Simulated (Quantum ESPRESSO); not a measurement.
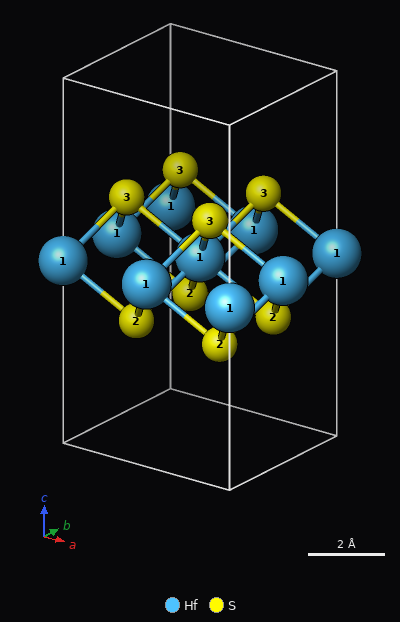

Figure 1. The input geometry (ball-and-stick view of the 2 × 2 repeat of the cell, with the vacuum cut short, seen slightly off an axis; atoms are numbered from 1 in the order of the input). An atom can appear more than once, as a periodic image. Near neighbours in the periodic cell (some may lie outside the picture): Hf has 6 S at 2.56 Å; S has 3 Hf at 2.56 Å.

HfS$_{2}$: workfunction calculation

HfS$_{2}$ (3 atoms in the cell), computed with Kohn-Sham DFT of a periodic cell, PBE, PseudoDojo 0.4.1 SR PBE standard, no spin polarisation (Quantum ESPRESSO 7.5).

The program's output
```
This program is part of the open-source Quantum ESPRESSO suite
     for quantum simulation of materials; please cite
         "P. Giannozzi et al., J. Phys.:Condens. Matter 21 395502 (2009);
         "P. Giannozzi et al., J. Phys.:Condens. Matter 29 465901 (2017);
         "P. Giannozzi et al., J. Chem. Phys. 152 154105 (2020);
          URL
     in publications or presentations arising from this work. More details at

     Subspace diagonalization in iterative solution of the eigenvalue problem:
     a serial algorithm will be used

     --------------------
     sticks:   dense  smooth     PW     G-vecs:    dense   smooth      PW
     Min         378     378    105                69423    69423   10637
     Max         379     379    106                69426    69426   10660
     Sum         757     757    211               138849   138849   21297

     Using Slab Decomposition

     bravais-lattice index     =            0
     lattice parameter (alat)  =       8.0000  a.u.
     unit-cell volume          =    2328.2034 (a.u.)^3
     number of atoms/cell      =            3
     number of atomic types    =            2
     number of electrons       =        24.00
     number of Kohn-Sham states=           19
     kinetic-energy cutoff     =      58.0000  Ry
     charge density cutoff     =     232.0000  Ry
     scf convergence threshold =      3.0E-09
     mixing beta               =       0.3000
     number of iterations used =            8  local-TF  mixing
     Exchange-correlation= PBE
                           (   1   4   3   4   0   0   0)

     celldm(1)=   8.000000  celldm(2)=   0.000000  celldm(3)=   0.000000
     celldm(4)=   0.000000  celldm(5)=   0.000000  celldm(6)=   0.000000

     crystal axes: (cart. coord. in units of alat)
               a(1) = (   0.862603   0.000000  -0.000000 )
               a(2) = (  -0.431302   0.747035  -0.000000 )
               a(3) = (  -0.000000  -0.000000   7.056658 )

     reciprocal axes: (cart. coord. in units 2 pi/alat)
               b(1) = (  1.159281  0.669313  0.000000 )
               b(2) = (  0.000000  1.338626  0.000000 )
               b(3) = (  0.000000  0.000000  0.141710 )

     PseudoPot. # 1 for Hf read from file:
     Hf.upf
     Pseudo is Norm-conserving + core correction, Zval = 12.0
     Generated using ONCVPSP code by D. R. Hamann
     Using radial grid of 1656 points,  8 beta functions with:
                l(1) =   0
                l(2) =   0
                l(3) =   1
                l(4) =   1
                l(5) =   2
                l(6) =   2
                l(7) =   3
                l(8) =   3

     PseudoPot. # 2 for S  read from file:
     S.upf
     Pseudo is Norm-conserving + core correction, Zval =  6.0
     Generated using ONCVPSP code by D. R. Hamann
     Using radial grid of 1146 points,  6 beta functions with:
                l(1) =   0
                l(2) =   0
                l(3) =   1
                l(4) =   1
                l(5) =   2
                l(6) =   2

     atomic species   valence    mass     pseudopotential
     Hf               12.00   178.49000     Hf( 1.00)
     S                 6.00    32.06000     S ( 1.00)

     No symmetry found

   Cartesian axes

     site n.     atom                  positions (alat units)
         1        Hf     tau(   1) = (   0.0000000   0.0000000   2.1259593  )
         2        S      tau(   2) = (   0.4313060   0.2490091   1.7842054  )
         3        S      tau(   3) = (  -0.0000043   0.4980256   2.4676427  )

     number of k points=    13  Fermi-Dirac smearing, width (Ry)=  0.0037
                       cart. coord. in units 2pi/alat
        k(    1) = (   0.0000000   0.0000000   0.0000000), wk =   0.0800000
        k(    2) = (   0.0000000   0.2677252   0.0000000), wk =   0.1600000
        k(    3) = (   0.0000000   0.5354503   0.0000000), wk =   0.1600000
        k(    4) = (   0.2318563   0.1338626   0.0000000), wk =   0.1600000
        k(    5) = (   0.2318563   0.4015878   0.0000000), wk =   0.1600000
        k(    6) = (   0.2318563   0.6693129   0.0000000), wk =   0.1600000
        k(    7) = (   0.4637126   0.2677252   0.0000000), wk =   0.1600000
        k(    8) = (   0.4637126   0.5354503   0.0000000), wk =   0.1600000
        k(    9) = (   0.4637126   0.0000000   0.0000000), wk =   0.1600000
        k(   10) = (  -0.2318563   0.1338626   0.0000000), wk =   0.1600000
        k(   11) = (  -0.2318563   0.4015878   0.0000000), wk =   0.1600000
        k(   12) = (  -0.4637126   0.2677252   0.0000000), wk =   0.1600000
        k(   13) = (  -0.4637126   0.5354503   0.0000000), wk =   0.1600000

     Dense  grid:   138849 G-vectors     FFT dimensions: (  36,  36, 288)

     Initial potential from superposition of free atoms

     starting charge      23.9981, renormalised to      24.0000

     negative rho (up, down):  6.880E-05 0.000E+00
     Starting wfcs are   18 randomized atomic wfcs +    1 random wfcs

     Self-consistent Calculation

     iteration #  1     ecut=    58.00 Ry     beta= 0.30
     Davidson diagonalization with overlap
     ethr =  1.00E-02,  avg # of iterations =  5.2

     Threshold (ethr) on eigenvalues was too large:
     Diagonalizing with lowered threshold

     Davidson diagonalization with overlap
     ethr =  9.51E-04,  avg # of iterations =  1.2

     negative rho (up, down):  7.910E-07 0.000E+00

     total energy              =    -157.34981127 Ry
     estimated scf accuracy    <       0.22576066 Ry

     iteration #  2     ecut=    58.00 Ry     beta= 0.30
     Davidson diagonalization with overlap
     ethr =  9.41E-04,  avg # of iterations =  1.0

     negative rho (up, down):  9.650E-06 0.000E+00

     total energy              =    -157.30017016 Ry
     estimated scf accuracy    <       0.12031395 Ry

     iteration #  3     ecut=    58.00 Ry     beta= 0.30
     Davidson diagonalization with overlap
     ethr =  5.01E-04,  avg # of iterations =  3.4

     total energy              =    -157.32012069 Ry
     estimated scf accuracy    <       0.00723685 Ry

     iteration #  4     ecut=    58.00 Ry     beta= 0.30
     Davidson diagonalization with overlap
     ethr =  3.02E-05,  avg # of iterations =  5.4

     total energy              =    -157.31977029 Ry
     estimated scf accuracy    <       0.00311675 Ry

     iteration #  5     ecut=    58.00 Ry     beta= 0.30
     Davidson diagonalization with overlap
     ethr =  1.30E-05,  avg # of iterations =  3.6

     total energy              =    -157.32028718 Ry
     estimated scf accuracy    <       0.00051944 Ry

     iteration #  6     ecut=    58.00 Ry     beta= 0.30
     Davidson diagonalization with overlap
     ethr =  2.16E-06,  avg # of iterations =  3.8

     total energy              =    -157.32013901 Ry
     estimated scf accuracy    <       0.00045437 Ry

     iteration #  7     ecut=    58.00 Ry     beta= 0.30
     Davidson diagonalization with overlap
     ethr =  1.89E-06,  avg # of iterations =  6.7

     total energy              =    -157.32019555 Ry
     estimated scf accuracy    <       0.00034485 Ry

     iteration #  8     ecut=    58.00 Ry     beta= 0.30
     Davidson diagonalization with overlap
     ethr =  1.44E-06,  avg # of iterations =  1.0

     negative rho (up, down):  1.006E-03 0.000E+00

     total energy              =    -157.32010698 Ry
     estimated scf accuracy    <       0.00032012 Ry

     iteration #  9     ecut=    58.00 Ry     beta= 0.30
     Davidson diagonalization with overlap
     c_bands:  1 eigenvalues not converged
     c_bands:  1 eigenvalues not converged
     ethr =  1.33E-06,  avg # of iterations =  7.9

     negative rho (up, down):  2.467E-03 0.000E+00

     total energy              =    -157.32017288 Ry
     estimated scf accuracy    <       0.00008432 Ry

     iteration # 10     ecut=    58.00 Ry     beta= 0.30
     Davidson diagonalization with overlap
     c_bands:  1 eigenvalues not converged
     ethr =  3.51E-07,  avg # of iterations =  6.3

     negative rho (up, down):  3.406E-03 0.000E+00

     total energy              =    -157.32013967 Ry
     estimated scf accuracy    <       0.00028950 Ry

     iteration # 11     ecut=    58.00 Ry     beta= 0.30
     Davidson diagonalization with overlap
     ethr =  3.51E-07,  avg # of iterations =  6.0

     negative rho (up, down):  2.435E-03 0.000E+00

     total energy              =    -157.32016849 Ry
     estimated scf accuracy    <       0.00003748 Ry

     iteration # 12     ecut=    58.00 Ry     beta= 0.30
     Davidson diagonalization with overlap
     ethr =  1.56E-07,  avg # of iterations =  2.7

     negative rho (up, down):  4.648E-04 0.000E+00

     total energy              =    -157.32013385 Ry
     estimated scf accuracy    <       0.00005357 Ry

     iteration # 13     ecut=    58.00 Ry     beta= 0.30
     Davidson diagonalization with overlap
     ethr =  1.56E-07,  avg # of iterations =  6.8

     negative rho (up, down):  2.804E-04 0.000E+00

     total energy              =    -157.32015380 Ry
     estimated scf accuracy    <       0.00003014 Ry

     iteration # 14     ecut=    58.00 Ry     beta= 0.30
     Davidson diagonalization with overlap
     ethr =  1.26E-07,  avg # of iterations =  3.5

     negative rho (up, down):  5.430E-05 0.000E+00

     total energy              =    -157.32014760 Ry
     estimated scf accuracy    <       0.00001868 Ry

     iteration # 15     ecut=    58.00 Ry     beta= 0.30
     Davidson diagonalization with overlap
     c_bands:  1 eigenvalues not converged
     ethr =  7.78E-08,  avg # of iterations =  5.8

     negative rho (up, down):  5.818E-05 0.000E+00

     total energy              =    -157.32015134 Ry
     estimated scf accuracy    <       0.00000007 Ry

     iteration # 16     ecut=    58.00 Ry     beta= 0.30
     Davidson diagonalization with overlap
     ethr =  2.81E-10,  avg # of iterations =  4.6

     negative rho (up, down):  4.012E-05 0.000E+00

     total energy              =    -157.32015116 Ry
     estimated scf accuracy    <       0.00000011 Ry

     iteration # 17     ecut=    58.00 Ry     beta= 0.30
     Davidson diagonalization with overlap
     ethr =  2.81E-10,  avg # of iterations =  3.3

     negative rho (up, down):  1.352E-05 0.000E+00

     total energy              =    -157.32015119 Ry
     estimated scf accuracy    <       0.00000009 Ry

     iteration # 18     ecut=    58.00 Ry     beta= 0.30
     Davidson diagonalization with overlap
     ethr =  2.81E-10,  avg # of iterations =  1.8

     negative rho (up, down):  9.375E-06 0.000E+00

     total energy              =    -157.32015121 Ry
     estimated scf accuracy    <       0.00000002 Ry

     iteration # 19     ecut=    58.00 Ry     beta= 0.30
     Davidson diagonalization with overlap
     ethr =  6.91E-11,  avg # of iterations =  4.0

     negative rho (up, down):  1.314E-06 0.000E+00

     total energy              =    -157.32015119 Ry
     estimated scf accuracy    <       0.00000002 Ry

     iteration # 20     ecut=    58.00 Ry     beta= 0.30
     Davidson diagonalization with overlap
     ethr =  6.91E-11,  avg # of iterations =  3.3

     End of self-consistent calculation

          k = 0.0000 0.0000 0.0000 ( 17459 PWs)   bands (ev):

   -65.8105 -34.4390 -34.3309 -34.3308 -16.5280 -15.1487  -7.7571  -6.3619
    -6.3619  -4.6069  -3.7775  -3.7775  -1.6928  -1.6928  -0.9521   1.5496
     1.9298   1.9299   2.2232

          k = 0.0000 0.2677 0.0000 ( 17417 PWs)   bands (ev):

   -65.8085 -34.4271 -34.3933 -34.3450 -16.1117 -15.1774  -7.3427  -6.9211
    -6.1733  -5.6370  -4.4832  -4.1993  -1.9125  -0.7301  -0.2899   1.0985
     1.8491   2.6310   2.9819

          k = 0.0000 0.5355 0.0000 ( 17330 PWs)   bands (ev):

   -65.8052 -34.4929 -34.4071 -34.3678 -15.4715 -15.0685  -8.1452  -6.8590
    -6.1112  -6.0301  -4.8886  -4.8278  -2.3973   0.1699   0.3266   2.3152
     2.4740   2.6964   3.2723

          k = 0.2319 0.1339 0.0000 ( 17417 PWs)   bands (ev):

   -65.8085 -34.4271 -34.3933 -34.3450 -16.1117 -15.1774  -7.3427  -6.9211
    -6.1733  -5.6370  -4.4832  -4.1993  -1.9125  -0.7301  -0.2899   1.0985
     1.8491   2.6310   2.9819

          k = 0.2319 0.4016 0.0000 ( 17328 PWs)   bands (ev):

   -65.8059 -34.4575 -34.4116 -34.3797 -15.5058 -15.2011  -7.3801  -7.1120
    -6.3252  -5.9467  -5.5960  -4.5296  -1.2713  -0.9387   0.4259   1.2793
     2.3306   3.8145   4.0747

          k = 0.2319 0.6693 0.0000 ( 17368 PWs)   bands (ev):

   -65.8042 -34.4877 -34.4108 -34.4013 -15.2612 -15.0227  -7.9900  -7.0171
    -6.3358  -5.8836  -5.6549  -5.1605  -1.4351  -0.0453   0.1123   1.7869
     2.7556   3.8686   3.9706

          k = 0.4637 0.2677 0.0000 ( 17330 PWs)   bands (ev):

   -65.8052 -34.4929 -34.4071 -34.3678 -15.4715 -15.0685  -8.1452  -6.8590
    -6.1112  -6.0301  -4.8886  -4.8278  -2.3973   0.1699   0.3266   2.3152
     2.4740   2.6964   3.2723

          k = 0.4637 0.5355 0.0000 ( 17368 PWs)   bands (ev):

   -65.8042 -34.4877 -34.4108 -34.4013 -15.2612 -15.0227  -7.9900  -7.0171
    -6.3358  -5.8836  -5.6549  -5.1605  -1.4351  -0.0453   0.1123   1.7869
     2.7556   3.8686   3.9706

          k = 0.4637 0.0000 0.0000 ( 17328 PWs)   bands (ev):

   -65.8059 -34.4575 -34.4116 -34.3797 -15.5058 -15.2011  -7.3801  -7.1120
    -6.3252  -5.9467  -5.5960  -4.5297  -1.2713  -0.9387   0.4258   1.2793
     2.3306   3.8145   4.0746

          k =-0.2319 0.1339 0.0000 ( 17417 PWs)   bands (ev):

   -65.8085 -34.4271 -34.3933 -34.3450 -16.1117 -15.1774  -7.3427  -6.9211
    -6.1732  -5.6371  -4.4832  -4.1993  -1.9125  -0.7301  -0.2899   1.0985
     1.8490   2.6311   2.9819

          k =-0.2319 0.4016 0.0000 ( 17328 PWs)   bands (ev):

   -65.8059 -34.4575 -34.4116 -34.3797 -15.5058 -15.2011  -7.3801  -7.1120
    -6.3252  -5.9467  -5.5960  -4.5297  -1.2713  -0.9387   0.4258   1.2793
     2.3306   3.8145   4.0746

          k =-0.4637 0.2677 0.0000 ( 17330 PWs)   bands (ev):

   -65.8052 -34.4929 -34.4071 -34.3678 -15.4715 -15.0686  -8.1452  -6.8590
    -6.1112  -6.0301  -4.8887  -4.8278  -2.3974   0.1699   0.3266   2.3152
     2.4741   2.6964   3.2724

          k =-0.4637 0.5355 0.0000 ( 17368 PWs)   bands (ev):

   -65.8042 -34.4877 -34.4108 -34.4013 -15.2612 -15.0227  -7.9900  -7.0171
    -6.3358  -5.8836  -5.6548  -5.1605  -1.4351  -0.0453   0.1123   1.7869
     2.7557   3.8685   3.9706

     the Fermi energy is    -3.1149 ev

!    total energy              =    -157.32015121 Ry
     estimated scf accuracy    <          1.8E-10 Ry
     smearing contrib. (-TS)   =      -0.00000003 Ry
     internal energy E=F+TS    =    -157.32015117 Ry

     The total energy is F=E-TS. E is the sum of the following terms:
     one-electron contribution =   -1266.02862367 Ry
     hartree contribution      =     630.84123051 Ry
     xc contribution           =     -41.21292176 Ry
     ewald contribution        =     519.08016374 Ry

     convergence has been achieved in  20 iterations

     Forces acting on atoms (cartesian axes, Ry/au):

     atom    1 type  1   force =     0.00000006    0.00000010   -0.00009972
     atom    2 type  2   force =    -0.00000521    0.00000245    0.00154269
     atom    3 type  2   force =     0.00000514   -0.00000255   -0.00144297

     Total force =     0.002115     Total SCF correction =     0.000028

=------------------------------------------------------------------------------=
   JOB DONE.
=------------------------------------------------------------------------------=
```

File pp_potential.out
```
This program is part of the open-source Quantum ESPRESSO suite
     for quantum simulation of materials; please cite
         "P. Giannozzi et al., J. Phys.:Condens. Matter 21 395502 (2009);
         "P. Giannozzi et al., J. Phys.:Condens. Matter 29 465901 (2017);
         "P. Giannozzi et al., J. Chem. Phys. 152 154105 (2020);
          URL
     in publications or presentations arising from this work. More details at

     ./tmp/pwscf.save/

     IMPORTANT: XC functional enforced from input :
     Exchange-correlation= PBE
                           (   1   4   3   4   0   0   0)
     Any further DFT definition will be discarded
     Please, verify this is what you really want

     G-vector sticks info
     --------------------
     sticks:   dense  smooth     PW     G-vecs:    dense   smooth      PW
     Sum         757     757    211               138849   138849   21297

     Using Slab Decomposition

     Calling punch_plot, plot_num =  11
     Writing data to file  potential.dat
     Reading data from file  potential.dat

     Writing data to be plotted to file potential.cube
     Plot Type: 3D                     Output format: Gaussian cube

=------------------------------------------------------------------------------=
   JOB DONE.
=------------------------------------------------------------------------------=
```

File pp_elf.out
```
This program is part of the open-source Quantum ESPRESSO suite
     for quantum simulation of materials; please cite
         "P. Giannozzi et al., J. Phys.:Condens. Matter 21 395502 (2009);
         "P. Giannozzi et al., J. Phys.:Condens. Matter 29 465901 (2017);
         "P. Giannozzi et al., J. Chem. Phys. 152 154105 (2020);
          URL
     in publications or presentations arising from this work. More details at

     ./tmp/pwscf.save/

     IMPORTANT: XC functional enforced from input :
     Exchange-correlation= PBE
                           (   1   4   3   4   0   0   0)
     Any further DFT definition will be discarded
     Please, verify this is what you really want

     G-vector sticks info
     --------------------
     sticks:   dense  smooth     PW     G-vecs:    dense   smooth      PW
     Sum         757     757    211               138849   138849   21297

     Using Slab Decomposition

     Calling punch_plot, plot_num =   8
     Message from routine do_elf_kin:
     elf/kin + US not fully implemented
     Writing data to file  elf.dat
     Reading data from file  elf.dat

     Writing data to be plotted to file elf.cube
     Plot Type: 3D                     Output format: Gaussian cube

=------------------------------------------------------------------------------=
   JOB DONE.
=------------------------------------------------------------------------------=
```

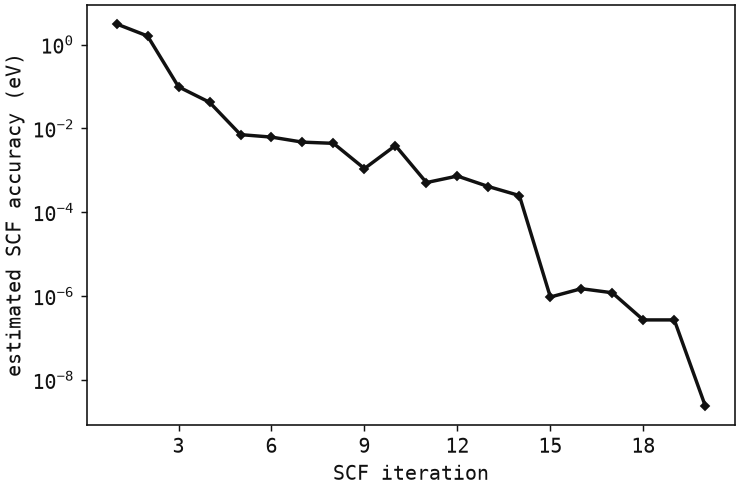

Figure 2. Convergence of the self-consistent field: estimated SCF accuracy against the iteration. The field takes 20 iterations in all.

The run was set up as follows.

The input
```
&CONTROL
  calculation = 'scf'
  prefix = 'pwscf'
  outdir = './tmp'
  pseudo_dir = './pseudo'
  tprnfor = .true.
  disk_io = 'low'
/
&SYSTEM
  ibrav = 0
  celldm(1) = 8
  nat = 3
  ntyp = 2
  ecutwfc = 58
  nbnd = 19
  occupations = 'smearing'
  smearing = 'fd'
  degauss = 0.00367493
/
&ELECTRONS
  conv_thr = 3d-09
  electron_maxstep = 150
  mixing_beta = 0.3
  mixing_mode = 'local-TF'
/
ATOMIC_SPECIES
Hf   178.4900 Hf.upf
S     32.0600 S.upf
CELL_PARAMETERS alat
  0.8626032841079   0.0000000000000  -0.0000000000000
 -0.4313016420540   0.7470347207988  -0.0000000000000
 -0.0000000000000  -0.0000000000000   7.0566578134154
ATOMIC_POSITIONS crystal
Hf     0.0000000000    0.0000000000    0.3012700000
S      0.6666700000    0.3333300000    0.2528400000
S      0.3333300000    0.6666700000    0.3496900000
K_POINTS automatic
5 5 1 0 0 0
```

File pp_density.in
```
&INPUTPP
  prefix = 'pwscf'
  outdir = './tmp'
  filplot = 'density.dat'
  plot_num = 0
/
&PLOT
  nfile = 1
  filepp(1) = 'density.dat'
  iflag = 3
  output_format = 6
  fileout = 'density.cube'
/
```

File pp_potential.in
```
&INPUTPP
  prefix = 'pwscf'
  outdir = './tmp'
  filplot = 'potential.dat'
  plot_num = 11
/
&PLOT
  nfile = 1
  filepp(1) = 'potential.dat'
  iflag = 3
  output_format = 6
  fileout = 'potential.cube'
/
```

File pp_elf.in
```
&INPUTPP
  prefix = 'pwscf'
  outdir = './tmp'
  filplot = 'elf.dat'
  plot_num = 8
/
&PLOT
  nfile = 1
  filepp(1) = 'elf.dat'
  iflag = 3
  output_format = 6
  fileout = 'elf.cube'
/
```

Command:
```bash
OMP_NUM_THREADS=1 mpirun -n 2 pw.x -in pw.in > pw.out
OMP_NUM_THREADS=1 mpirun -n 1 pp.x -in pp_density.in > pp_density.out
OMP_NUM_THREADS=1 mpirun -n 1 pp.x -in pp_potential.in > pp_potential.out
OMP_NUM_THREADS=1 mpirun -n 1 pp.x -in pp_elf.in > pp_elf.out
```

Results in brief

```tsv
quantity	value
outcome	converged
electrons treated	24
free energy	−2140.4497 eV
Fermi energy	−3.115 eV
gap on the k-point mesh	1.38 eV
largest force (length of the vector)	0.040 eV/Å
hardware	2 threads of Arm Neoverse V2, 24 GiB of memory available, shared host
wall time	96 s (CPU time 3.1 min)
peak memory	0.32 GiB
```

Notes on the run: negative rho. Spin–orbit coupling is left out, which matters for Hf.
